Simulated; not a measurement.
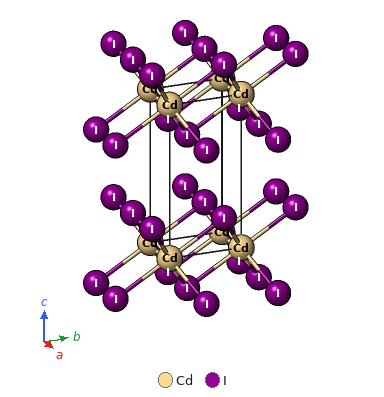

Ball-and-stick drawing of the structure, looking slightly off an axis. The unit cell is drawn as a box. Atoms outside the box are added where they are bonded to one inside.

CdI$_{2}$, a = 4.206 Å, b = 4.237 Å, c = 6.895 Å, α = 90.00°, β = 90.00°, γ = 119.76°. Strictly the space group is C2/m (No. 12, within 0.01 Å). It is a distorted form of a primitive hexagonal structure, space group P-3m1 (No. 164) within 0.25 Å: cadmium iodide (CdI₂, 1T) type. Provenance: a structure type filled with these elements by a generator (whether the compound takes this form wasn't checked). The cell was then strained or its atoms displaced on purpose. It went into a calculation with the program.

This one geometry was computed with an electronic-structure code (DFT, plane waves, PAW) at three levels of theory: PBE, r2SCAN and HSE06.

### How does the band gap change with the level of theory?

PBE: a gap of 2.30 eV, indirect; r2SCAN: a gap of 2.75 eV, indirect; HSE06: a gap of 3.26 eV, indirect.

### Collect the results in a table.

| level | cutoff (eV) | k-mesh of the run's cell | gap (eV) | pressure (GPa) |
| --- | --- | --- | --- | --- |
| PBE | 420 | 12×12×4 | 2.30 | 1.8 |
| r2SCAN | 500 | 12×12×4 | 2.75 | 1.1 |
| HSE06 | 420 | 6×6×4 | 3.26 | 1.0 |

Gaps are taken on the k-mesh or band path of each run.

Wall-clock times with 3 atoms in the input: PBE single point, 9.5 s; r2SCAN single point, 24 s; HSE06 single point, 2.7 min. They ran on 4 threads (processor not recorded). The times give a sense of scale, and aren't a controlled comparison. The program was a development build.
